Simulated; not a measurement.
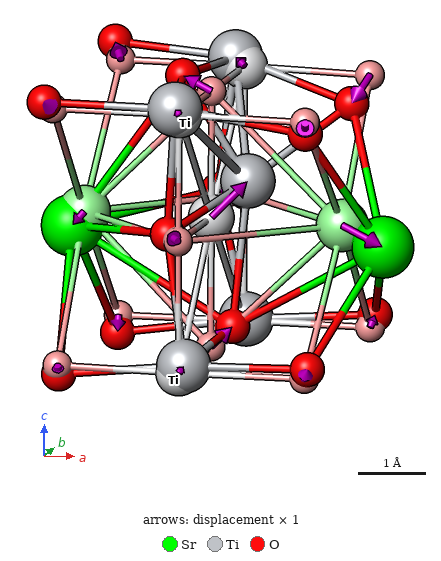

A relaxation of a defect cell of composition Sr$_{8}$Ti$_{9}$O$_{24}$. The starting structure is drawn faded, the final one solid; purple arrows show the displacements, at their true length.

A ball-and-stick model of the atoms within 4.2 Å of the atom that moves most (axes of the cell of the calculation (origin shifted)), seen slightly off an axis.

Computed with DFT, PBEsol, PAW, plane waves.

Input file:
```yaml
crystal:
  lattice:
    - [7.782821, 0.000000, 0.000000]
    - [0.000000, 7.782821, 0.000000]
    - [0.000000, 0.000000, 7.782821]
  atoms:
    - { symbol: Sr, position: [0.997584, 0.000664, 0.006419] }
    - { symbol: Sr, position: [0.997876, 0.004879, 0.496086] }
    - { symbol: Sr, position: [0.999328, 0.501630, 0.001749] }
    - { symbol: Sr, position: [0.995354, 0.503224, 0.500064] }
    - { symbol: Sr, position: [0.499319, 0.001468, 0.999792] }
    - { symbol: Sr, position: [0.502973, 0.997708, 0.501383] }
    - { symbol: Sr, position: [0.501969, 0.501566, 0.999150] }
    - { symbol: Sr, position: [0.506461, 0.502933, 0.497843] }
    - { symbol: Ti, position: [0.247305, 0.249900, 0.245247] }
    - { symbol: Ti, position: [0.248984, 0.248109, 0.750422] }
    - { symbol: Ti, position: [0.248704, 0.746938, 0.252246] }
    - { symbol: Ti, position: [0.250637, 0.745666, 0.750468] }
    - { symbol: Ti, position: [0.749770, 0.247081, 0.247567] }
    - { symbol: Ti, position: [0.751978, 0.249654, 0.750527] }
    - { symbol: Ti, position: [0.747396, 0.749452, 0.249746] }
    - { symbol: Ti, position: [0.748624, 0.748468, 0.746956] }
    - { symbol: Ti, position: [0.247106, 0.501816, 0.500911] }
    - { symbol: O, position: [0.249503, 0.254967, 0.998719] }
    - { symbol: O, position: [0.246019, 0.249379, 0.502453] }
    - { symbol: O, position: [0.250586, 0.746111, 0.996812] }
    - { symbol: O, position: [0.248074, 0.749047, 0.499026] }
    - { symbol: O, position: [0.746754, 0.248732, 0.998646] }
    - { symbol: O, position: [0.753367, 0.248649, 0.504697] }
    - { symbol: O, position: [0.749867, 0.752374, 0.001076] }
    - { symbol: O, position: [0.753354, 0.746436, 0.501187] }
    - { symbol: O, position: [0.006368, 0.252817, 0.247776] }
    - { symbol: O, position: [0.998194, 0.249789, 0.750486] }
    - { symbol: O, position: [0.999918, 0.751038, 0.250069] }
    - { symbol: O, position: [0.004801, 0.748628, 0.750954] }
    - { symbol: O, position: [0.495751, 0.250793, 0.245529] }
    - { symbol: O, position: [0.497416, 0.250778, 0.746978] }
    - { symbol: O, position: [0.497582, 0.752409, 0.250085] }
    - { symbol: O, position: [0.497262, 0.752591, 0.743427] }
    - { symbol: O, position: [0.247289, 0.003691, 0.250388] }
    - { symbol: O, position: [0.248442, 0.001760, 0.746478] }
    - { symbol: O, position: [0.246107, 0.500955, 0.248349] }
    - { symbol: O, position: [0.248679, 0.498975, 0.748708] }
    - { symbol: O, position: [0.750456, 0.998986, 0.251606] }
    - { symbol: O, position: [0.752516, 0.999336, 0.747908] }
    - { symbol: O, position: [0.749604, 0.503503, 0.256498] }
    - { symbol: O, position: [0.746422, 0.501932, 0.745884] }
  symmetry: { detect: false }
kpoints:
  mp_grid: { grid: [1, 1, 1], shift: [0.25, 0.25, 0.25] }
hamiltonian:
  xc: pbesol
scf:
  occupations: { method: fermi_dirac, width: 0.01 }
relax:
  f_tol: 0.03
  max_steps: 80
  escape_saddle: false
  adjacent_minimum: "off"
output:
  forces: true
  eigenvalues: true
  populations: true
```

Launched with:
```bash
dft run in.yaml --threads 8 --pin off --max-ram 13300MiB --runs-dir r --events-out ev --progress --plain
```

### What did the optimiser do to the structure, and how much energy did it gain?

The atom that moves furthest is Ti17 (0.77 Å along [2 1 2]). Largest moves by element: Ti 0.77 Å, Sr 0.74 Å, O 0.63 Å. The cell stays as it was. Among the contacts that change: Ti17–O33 3.341 → 2.031 Å, Sr8–O37 2.800 → 3.963 Å, Sr8–O21 2.777 → 3.732 Å, Sr8–Ti12 3.376 → 4.268 Å. New near contacts form: Ti17–O33 (3.34 → 2.03 Å). Near contacts open: Sr8–O21 (2.78 → 3.73 Å), Sr8–O37 (2.80 → 3.96 Å). Bond angles that change, for instance: O19–Ti17–O21 179.9° → 125.1°, O36–Ti17–O37 179.1° → 142.6°, O19–Ti17–O36 90.2° → 70.4°. Over 23 accepted moves (29 points after the start) the energy falls by 5.792 eV per cell of the calculation. Largest force component: 12 eV/Å at the start, 0.017 eV/Å at the end. The line search rejected the trial steps at points 5, 10, 19, 23, 25, 27 of the run, counted from 0. The run took 53 s on 8 threads of Intel(R) Xeon(R) 6975P-C, peak memory 1 GiB.

Limits of the set-up: the periodic images lie only 7.8 Å apart, so the values are limited by the cell's size.
